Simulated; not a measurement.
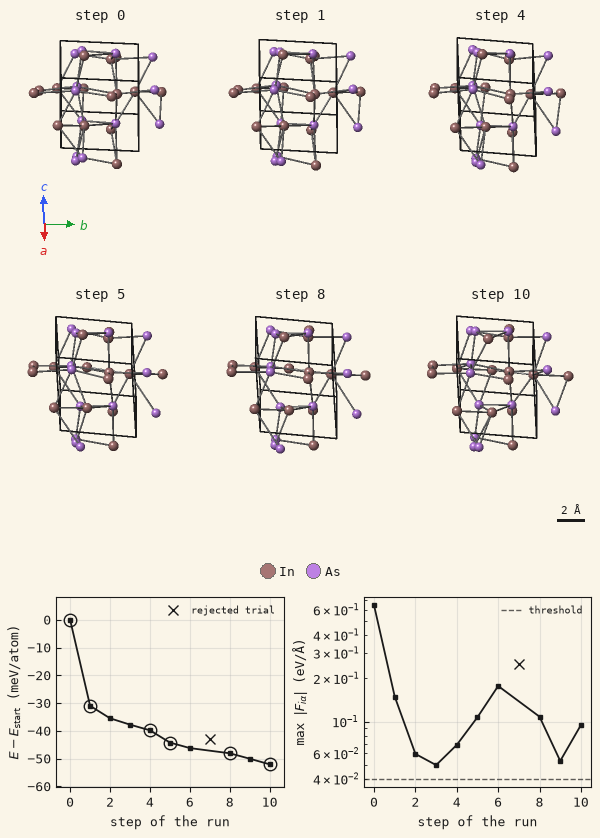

Frames of a relaxation of an amorphous cell of composition InAs (coarse preliminary run), marked on the history of the run. A ball-and-stick model of the cell of the calculation, seen from a free direction.

Case: atoms packed at random at 1.08 times the crystal's volume, relaxed further on a centred mesh.

These are results of DFT PBE, scalar-relativistic, plane waves, PAW, not measurements.

Input
```yaml
crystal:
  lattice:
    - [5.7635653248, -0.1443132006, -0.0347520097]
    - [-0.1468647546, 5.8555116594, -0.254224632]
    - [-0.0030270766, -0.2307561965, 5.9741326786]
  atoms:
    - { symbol: In, position: [0.5812125927, 0.721695776, 0.5820406927] }
    - { symbol: In, position: [0.8222084806, 0.3001135283, 0.2365438981] }
    - { symbol: In, position: [0.0469730419, 0.6509050008, 0.7914192667] }
    - { symbol: In, position: [0.1279035678, 0.9577033281, 0.3863611191] }
    - { symbol: As, position: [0.4432770005, 0.7068963862, 0.0892668084] }
    - { symbol: As, position: [0.5268528845, 0.2077013133, 0.6357255588] }
    - { symbol: As, position: [0.3697448355, 0.27344218, 0.066419734] }
    - { symbol: As, position: [0.9422902527, 0.1882994513, 0.7934437208] }
  symmetry: { detect: false }
basis:
  ecutwfc: 420
kpoints:
  mp_grid: { grid: [4, 4, 4] }
hamiltonian:
  xc: pbe
scf:
  occupations: { method: gaussian, width: 0.1 }
  lower_state_search: "off"
output:
  forces: true
  stress: true
  eigenvalues: true
relax:
  adjacent_minimum: "off"
  f_tol: 0.04
  max_steps: 25
  cell: { stress_tol: 0.3 }
```

Launched with:
```bash
dft run input.yaml --threads 2 --pin off --max-ram 5120MiB --backend cpu --events-out ev --progress --plain --runs-dir out
```

Q: Describe the path.

A: The run was cut off at its time limit before the relaxation converged, so the last structure is only a point on the way. Over 9 accepted moves (10 points after the start) the energy falls by 52.0 meV per atom. Largest force component: 0.64 eV/Å at the start, 0.095 eV/Å at the end. The pressure goes from 1.05 to −0.03 GPa. The line search rejected the trial step at point 7 of the run, counted from 0. In2 moves most relative to the cell: 0.80 Å along [1 2 0]. By element the largest moves are In 0.80 Å, As 0.32 Å. The drawn cell changes as follows: a 5.765 → 5.941 Å (+3.0 %), b 5.863 → 5.787 Å (−1.3 %), c 5.979 → 6.098 Å (+2.0 %), α 94.7° → 99.6°, β 90.3° → 97.3°, γ 92.9° → 93.4°; the volume changes by +1.6 %. Near-neighbour distances that change, for instance: In2–As6 3.009 → 4.015 Å, In2–In4 4.185 → 3.258 Å, In2–As5 3.475 → 3.047 Å, In2–As7 3.329 → 3.604 Å. Among the angles between lasting bonds that change: In4–In2–As7 133.1° → 101.4°, In3–In1–As5 129.5° → 109.2°, As5–In1–As5 150.2° → 170.5°. The run took 7.7 min on 2 threads of Intel(R) Xeon(R) Processor @ 2.70GHz (shared host), peak memory 0.72 GiB. From step 0 to 1: As7 moves most (0.17 Å), volume +3.8 %, energy −31.0 meV per atom. From step 1 to 4: In2 moves most (0.22 Å), volume −1.1 %, energy −8.8 meV per atom. From step 4 to 5: In2 moves most (0.19 Å), volume −1.2 %, energy −4.4 meV per atom. From step 5 to 8: In2 moves most (0.20 Å), volume −0.2 %, energy −3.9 meV per atom. From step 8 to 10: In2 moves most (0.26 Å), volume +0.3 %, energy −4.0 meV per atom.

Limits of the set-up: the periodic images lie only 5.8 Å apart, so the values are limited by the cell's size.
